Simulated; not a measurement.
## Run report: WSe3, geometry relaxation (part 2 of 2)

The same run, continued: WSe3 (I4/mmm, 4 atoms in the cell); DFT PBE, scalar-relativistic, plane waves, PAW, spin-polarised; cutoff 420 eV, 6×6×6 k-mesh, Gaussian smearing of 0.1 eV, collinear spins. The structure was built on a prototype by a generator; it need not be a known phase. It belongs to a series of runs on one base structure; here: TiAl3 (D0_22) type (I4/mmm, No. 139).

Geometry of the input (Å; fractional positions):
```
-2.1973  2.1973  4.9082
2.1973  -2.1973  4.9082
2.1973  2.1973  -4.9082
W  0.0000  0.0000  0.0000
Se 0.5000  0.5000  0.0000
Se 0.2500  0.7500  0.5000
Se 0.7500  0.2500  0.5000
```

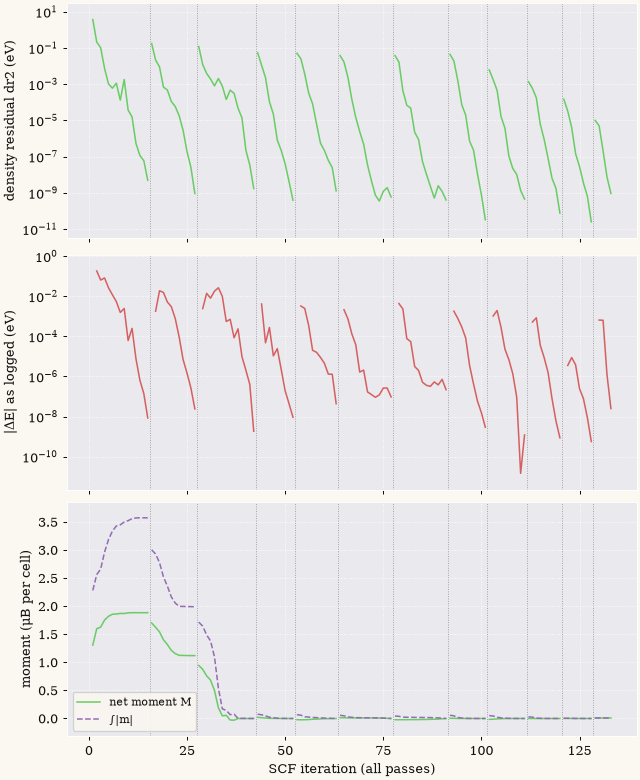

**Figure 1.** Convergence of the self-consistent field: density residual dr2, size of the energy change and magnetic moment against the SCF iteration. The dotted lines part the SCF passes of the relaxation: geometry steps, rejected trials and re-solves on a re-selected basis. The 12 passes take 5 to 15 iterations each, 133 in all. The net moment goes from 1.3 to 0.0 μB per cell, with excursions between 0.0 and 1.9 on the way, and ∫|m| falls to zero.

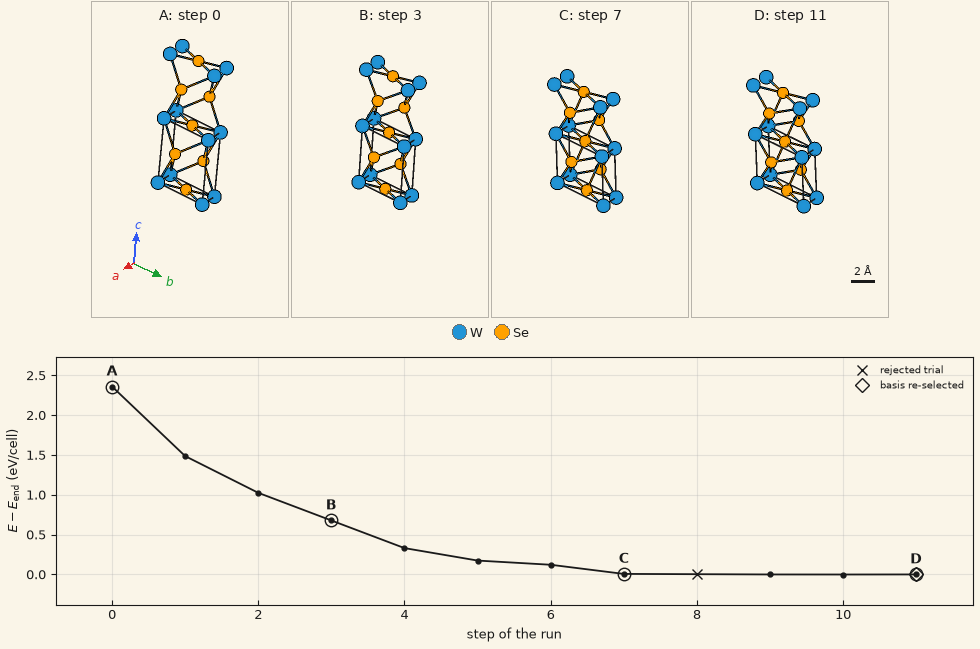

**Figure 2.** Frames of the relaxation (ball-and-stick view of the reduced cell, repeated 1 × 1 × 2, seen slightly off an axis) above the curves, on which the letters mark them (the first geometry is step 0 here and step 1 in the log).

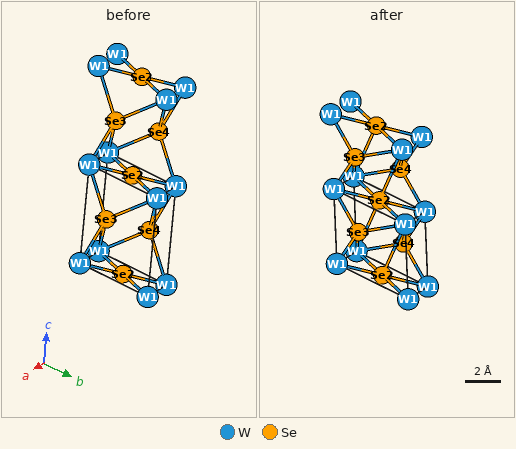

**Figure 3.** Before (left) and after (right) the relaxation, at one scale (ball-and-stick view of the reduced cell, repeated 1 × 1 × 2, seen slightly off an axis). The atoms keep their places relative to the cell (all moves are under 0.005 Å). The volume changes by −26.0 %, with a = b 4.395 → 4.618 Å (+5.1 %), c 5.809 → 4.634 Å (−20.2 %), α 112.2° → 119.9°, β 112.2° → 119.9°. Among the contacts that change: W1–Se2 4.908 → 3.289 Å, W1–Se3 3.294 → 2.835 Å. Among the angles that change: W1–Se3–W1 83.7° → 109.1°, W1–Se3–W1 123.7° → 109.7°. The space group, which depends on the tolerance, stays I4/mmm (No. 139). The energy falls by 2.360 eV per cell of the calculation in 10 geometry steps. All forces vanish by symmetry, so only the cell relaxes. Pressure: −13.01 GPa at the start and −0.01 GPa at the end. The line search rejected the trial step at point 8 (counted from 0) and went back. A last SCF at the same geometry on a re-selected plane-wave basis shifts the energy by +1.0 meV per cell of the calculation. (Atoms are counted from 1 in the order of the input.)

```
basis re-selected at this cell: Δ(F+E_penalty+E_count) = +9.518e-4 eV, ΔP = -0.006 GPa vs the last step (what re-selecting the basis moved, of the pressure what is left beyond the Pulay correction that the steps carried, after the strain that the cell walked since its last selection, with what the two solves' SCF thresholds leave and, on support functions, any second-order correction that the steps lacked; it is no measure of the basis error at this ecutwfc). The dense FFT grid was sized anew with the basis: this SCF ran on 32×32×32 points, the steps before it on 40×40×40, so part of this shift can come from that change (see relax.cell in the input reference). This SCF's stress stands 1.42e-1 GPa from its target on what of the cell is left free (relax.cell.stress_tol is 4.00e-1 GPa) and its largest allowed force component is 9.11e-18 eV/Å (relax.f_tol is 4.00e-2 eV/Å): within both
SCF converged after 5 iterations
Magnetization: 0.0000 μB (31.0000 up, 31.0000 down)
Absolute magnetization: 0.0000 μB (∫|ρ↑−ρ↓|, with the PAW one-centre terms)
Spin contamination: 0.0000 ħ² per cell (⟨S²⟩ above its minimum at these occupations)
Per-site moments (μB) at R_I (Å): [(1.8098738638216884e-6, 1.1692760101236375), (-8.787040777324551e-7, 1.1692760101236375), (-4.6671553650829827e-7, 1.1692760101236375), (-4.667155365283575e-7, 1.1692760101236375)]
Free energy (F): -26789.482434 eV
Harris-Foulkes:  -26789.482434 eV  (|F-HF|=2.78e-9)
Internal energy: -26789.471216 eV  (E = F + TS)
E sigma→0 (E₀):  -26789.476825 eV
Entropy (-TS):   -0.011219 eV (-2.805 meV/atom)
Fermi energy:    15.676426 eV
--- Per-component energies (eV) ---
  E_band       = -1013.479404
  E_kinetic    = 802.608844
  E_local      = -6428.372980  (includes V_loc(G=0)·N_el)
  E_nonlocal   = -1779.792948
  E_hartree    = 3199.832366
  E_xc         = -578.733590
  E_vxc        = -532.616451  (∫ρ·V_xc dr)
  E_paw        = -14299.817745  (= ΣΔE_a)
  E_vpaw       = 525.029759  (= ΣTr[D̂ρ^β])
  E_aug_tail   = -0.001825  (compensation charges beyond the density's cutoff)
  E_ewald      = -7705.193339
  E_smearing   = -0.011219  (= −TS)
  E_closure    = 0.000000  (closes the sum)
  Σ components = -26789.482434   (vs F -26789.482434, Δ=0.00e0)
--- Forces (eV/Å), atoms counted from 1 ---
  atom   1  W     -0.00000000    -0.00000000     0.00000000
  atom   2  Se    -0.00000000     0.00000000     0.00000000
  atom   3  Se     0.00000000     0.00000000     0.00000000
  atom   4  Se    -0.00000000     0.00000000     0.00000000
  max |Σ_I F_I| component: 1.21e-17 eV/Å
--- Stress (GPa, compression-positive) ---
        0.055745      -0.000000       0.000000
       -0.000000       0.055745       0.000000
        0.000000       0.000000      -0.142267
  P = ⅓ Tr σ = -0.0103 GPa (-0.103 kbar)
--- Band table (eV; the first three rows and the last of 60) ---
  k-point 0 ↑: bands = ["-58.9383", "-33.1769", "-33.1748", "-33.1748", "-33.1719", "-33.1690", "-32.7889", "-32.7883", "-32.7869", "-32.7866", "-32.7866", "-32.7841", "-32.7839", "-32.7839", "-32.7820", "-32.7818", "-23.1128", "-23.1124", "-23.1124", "-1.2409", "3.4767", "4.7433", "9.8317", "9.8317", "9.8598", "11.2511", "11.2975", "11.2975", "14.2244", "14.2444", "15.1028", "15.1533", "15.1533", "18.4412", "18.4412", "18.4861", "18.4952", "23.4364", "23.4742", "24.9818"]
  k-point 1 ↑: bands = ["-58.9383", "-33.1769", "-33.1748", "-33.1747", "-33.1719", "-33.1690", "-32.7885", "-32.7875", "-32.7865", "-32.7864", "-32.7861", "-32.7844", "-32.7843", "-32.7839", "-32.7831", "-32.7818", "-23.1142", "-23.1134", "-23.1131", "-0.9085", "3.1046", "4.1974", "9.2434", "9.2693", "10.8475", "11.0036", "12.3953", "12.4504", "13.4358", "14.4039", "14.4356", "14.4951", "15.7484", "18.3559", "19.1946", "19.2185", "20.0906", "22.2752", "23.1168", "23.9381"]
  k-point 2 ↑: bands = ["-58.9383", "-33.1770", "-33.1748", "-33.1746", "-33.1718", "-33.1689", "-32.7884", "-32.7864", "-32.7855", "-32.7854", "-32.7854", "-32.7852", "-32.7851", "-32.7850", "-32.7840", "-32.7819", "-23.1179", "-23.1147", "-23.1145", "0.0276", "2.5240", "2.8963", "8.7258", "8.7466", "10.3502", "12.8512", "13.2436", "13.3871", "13.4966", "14.5842", "14.6134", "14.8009", "16.6558", "17.8150", "19.2904", "19.2985", "20.4532", "22.2975", "22.3787", "23.3857"]
  k-point 29 ↓: bands = ["-58.9383", "-33.1767", "-33.1748", "-33.1748", "-33.1718", "-33.1689", "-32.7889", "-32.7866", "-32.7859", "-32.7853", "-32.7853", "-32.7848", "-32.7848", "-32.7842", "-32.7842", "-32.7821", "-23.1200", "-23.1150", "-23.1150", "1.3091", "1.4135", "2.3271", "8.5992", "8.5992", "9.8104", "13.1003", "13.1003", "14.0993", "15.0224", "15.1061", "15.5955", "16.2957", "16.5411", "16.5411", "17.5779", "17.5779", "20.4449", "21.8794", "24.4209", "24.5852"]
--- Relaxed structure (11 steps of the walk, 10 accepted, 1 SCFs on fresh bases) ---
  F+E_penalty+E_count = -26789.48243436 eV   max|allowed force component| = 9.107e-18 eV/Å   (the final SCF, on the basis selected at the relaxed cell)
  cell:  # Å, volume = 70.1297 Å³
    - [-2.3088501647099586, 2.3088501647099586, 3.288900313739293]
    - [2.3088501647099586, -2.3088501647099586, 3.288900313739293]
    - [2.3088501647099586, 2.3088501647099586, -3.288900313739293]
  atoms:
    - { symbol: W, position: [-1.916452540058375e-35, -3.7313569827224234e-34, -3.93794668486576e-34] }
    - { symbol: Se, position: [0.5, 0.5, -4.864387404633125e-34] }
    - { symbol: Se, position: [0.25000000000000006, 0.7499999999999999, 0.49999999999999994] }
    - { symbol: Se, position: [0.7499999999999999, 0.25000000000000006, 0.49999999999999994] }
--- Löwdin populations: 4 sites ---
  site symbol       q [e]    m [muB]
     0      W     13.5832     0.0000
     1     Se     15.9175    -0.0000
     2     Se     16.0602    -0.0000
     3     Se     16.0602    -0.0000
  spilling = 0.006110 (of n_electrons = 62.000000)
```

## File populations.tsv
```
# site	symbol	l	j	q_up	q_dn
# orbitals = lowdin
# n_electrons = 62.000000
# spilling = 0.006110
0	W	0_5S	-	0.995108	0.995108
0	W	0_6S	-	0.348605	0.348604
0	W	1_5P	-	2.998594	2.998594
0	W	2_5D	-	2.449303	2.449301
1	Se	0_4S	-	0.983085	0.983085
1	Se	1_4P	-	1.975709	1.975710
1	Se	2_3D	-	4.999958	4.999958
2	Se	0_4S	-	0.944476	0.944476
2	Se	1_4P	-	2.085701	2.085701
2	Se	2_3D	-	4.999936	4.999936
3	Se	0_4S	-	0.944476	0.944476
3	Se	1_4P	-	2.085701	2.085701
3	Se	2_3D	-	4.999936	4.999936
```

## Trajectory as extended XYZ (Å, eV, eV/Å), 12 frames, from step=1 to step=12
```
4
Lattice="-2.1973 2.1973 4.9082 2.1973 -2.1973 4.9082 2.1973 2.1973 -4.9082" Properties=species:S:1:pos:R:3:forces:R:3 step=1 energy=-26787.12302 pressure_GPa=-13.01
W     0.0000    0.0000    0.0000    0.0000   0.0000   0.0000
Se    0.0000    0.0000    4.9082    0.0000   0.0000   0.0000
Se    2.1973    0.0000    2.4541    0.0000   0.0000   0.0000
Se    0.0000    2.1973    2.4541    0.0000   0.0000   0.0000
4
Lattice="-2.1018 2.1018 4.6690 2.1018 -2.1018 4.6690 2.1018 2.1018 -4.6690" Properties=species:S:1:pos:R:3:forces:R:3 step=2 energy=-26787.99625 pressure_GPa=-9.11
W     0.0000    0.0000    0.0000    0.0000   0.0000   0.0000
Se    0.0000    0.0000    4.6690    0.0000   0.0000   0.0000
Se    2.1018    0.0000    2.3345    0.0000   0.0000   0.0000
Se    0.0000    2.1018    2.3345    0.0000   0.0000   0.0000
4
Lattice="-2.0657 2.0657 4.4338 2.0657 -2.0657 4.4338 2.0657 2.0657 -4.4338" Properties=species:S:1:pos:R:3:forces:R:3 step=3 energy=-26788.45742 pressure_GPa=-4.69
W     0.0000    0.0000    0.0000    0.0000   0.0000   0.0000
Se    0.0000    0.0000    4.4338    0.0000   0.0000   0.0000
Se    2.0657    0.0000    2.2169    0.0000   0.0000   0.0000
Se    0.0000    2.0657    2.2169    0.0000   0.0000   0.0000
4
Lattice="-2.0685 2.0685 4.1940 2.0685 -2.0685 4.1940 2.0685 2.0685 -4.1940" Properties=species:S:1:pos:R:3:forces:R:3 step=4 energy=-26788.80479 pressure_GPa=-0.37
W     0.0000    0.0000    0.0000    0.0000   0.0000   0.0000
Se    0.0000    0.0000    4.1940    0.0000   0.0000   0.0000
Se    2.0685    0.0000    2.0970    0.0000   0.0000   0.0000
Se    0.0000    2.0685    2.0970    0.0000   0.0000   0.0000
4
Lattice="-2.1343 2.1343 3.9486 2.1343 -2.1343 3.9486 2.1343 2.1343 -3.9486" Properties=species:S:1:pos:R:3:forces:R:3 step=5 energy=-26789.15170 pressure_GPa=-2.05
W     0.0000    0.0000    0.0000    0.0000   0.0000   0.0000
Se    0.0000    0.0000    3.9486    0.0000   0.0000   0.0000
Se    2.1343    0.0000    1.9743    0.0000   0.0000   0.0000
Se    0.0000    2.1343    1.9743    0.0000   0.0000   0.0000
4
Lattice="-2.1672 2.1672 3.7046 2.1672 -2.1672 3.7046 2.1672 2.1672 -3.7046" Properties=species:S:1:pos:R:3:forces:R:3 step=6 energy=-26789.30822 pressure_GPa=1.53
W     0.0000    0.0000    0.0000    0.0000   0.0000   0.0000
Se    0.0000    0.0000    3.7046    0.0000   0.0000   0.0000
Se    2.1672    0.0000    1.8523    0.0000   0.0000   0.0000
Se    0.0000    2.1672    1.8523    0.0000   0.0000   0.0000
4
Lattice="-2.2138 2.2138 3.5876 2.2138 -2.2138 3.5876 2.2138 2.2138 -3.5876" Properties=species:S:1:pos:R:3:forces:R:3 step=7 energy=-26789.36092 pressure_GPa=0.09
W     0.0000    0.0000    0.0000    0.0000   0.0000   0.0000
Se    0.0000    0.0000    3.5876    0.0000   0.0000   0.0000
Se    2.2138    0.0000    1.7938    0.0000   0.0000   0.0000
Se    0.0000    2.2138    1.7938    0.0000   0.0000   0.0000
4
Lattice="-2.2812 2.2812 3.3481 2.2812 -2.2812 3.3481 2.2812 2.2812 -3.3481" Properties=species:S:1:pos:R:3:forces:R:3 step=8 energy=-26789.47584 pressure_GPa=0.88
W     0.0000    0.0000    0.0000    0.0000   0.0000   0.0000
Se    0.0000    0.0000    3.3481    0.0000   0.0000   0.0000
Se    2.2812    0.0000    1.6741    0.0000   0.0000   0.0000
Se    0.0000    2.2812    1.6741    0.0000   0.0000   0.0000
4
Lattice="-2.3444 2.3444 3.2163 2.3444 -2.3444 3.2163 2.3444 2.3444 -3.2163" Properties=species:S:1:pos:R:3:forces:R:3 step=9 energy=-26789.47275 pressure_GPa=-0.98 accepted=F
W     0.0000    0.0000    0.0000    0.0000   0.0000   0.0000
Se    0.0000    0.0000    3.2163    0.0000   0.0000   0.0000
Se    2.3444    0.0000    1.6081    0.0000   0.0000   0.0000
Se    0.0000    2.3444    1.6081    0.0000   0.0000   0.0000
4
Lattice="-2.3069 2.3069 3.3034 2.3069 -2.3069 3.3034 2.3069 2.3069 -3.3034" Properties=species:S:1:pos:R:3:forces:R:3 step=10 energy=-26789.48276 pressure_GPa=-0.34
W     0.0000    0.0000    0.0000    0.0000   0.0000   0.0000
Se    0.0000    0.0000    3.3034    0.0000   0.0000   0.0000
Se    2.3069    0.0000    1.6517    0.0000   0.0000   0.0000
Se    0.0000    2.3069    1.6517    0.0000   0.0000   0.0000
4
Lattice="-2.3089 2.3089 3.2889 2.3089 -2.3089 3.2889 2.3089 2.3089 -3.2889" Properties=species:S:1:pos:R:3:forces:R:3 step=11 energy=-26789.48339 pressure_GPa=-0.00
W     0.0000    0.0000    0.0000    0.0000   0.0000   0.0000
Se    0.0000    0.0000    3.2889    0.0000   0.0000   0.0000
Se    2.3089    0.0000    1.6444    0.0000   0.0000   0.0000
Se    0.0000    2.3089    1.6444    0.0000   0.0000   0.0000
4
Lattice="-2.3089 2.3089 3.2889 2.3089 -2.3089 3.2889 2.3089 2.3089 -3.2889" Properties=species:S:1:pos:R:3:forces:R:3 step=12 energy=-26789.48243 pressure_GPa=-0.01
W     0.0000    0.0000    0.0000    0.0000   0.0000   0.0000
Se    0.0000    0.0000    3.2889    0.0000   0.0000   0.0000
Se    2.3089    0.0000    1.6444    0.0000   0.0000   0.0000
Se    0.0000    2.3089    1.6444    0.0000   0.0000   0.0000
```

## Key numbers

```tsv
quantity	value
outcome	converged
space group (tolerance 0.01 Å)	I4/mmm (139)
electrons treated	62
free energy	−26789.4824 eV
Fermi energy	15.676 eV
gap on the k-point mesh	none (metallic)
net moment of the cell	0.00 μB
integrated absolute moment	0.00 μB
pressure	−0.01 GPa
final volume	70.13 Å³
largest force (length of the vector) at the end	under 0.001 eV/Å
final cell	a = 4.634 Å, b = 4.634 Å, c = 4.634 Å, α = 120.24°, β = 120.24°, γ = 89.59°
wall time	10 min
peak memory	0.55 GiB
```

## Notes

The program warns: starting moments were lost or changed. Spin–orbit coupling is left out, which matters for W.

Hardware: one thread of Intel Xeon at 2.5 GHz (Skylake/Cascade Lake). The host was shared with other jobs. The program was a development build.
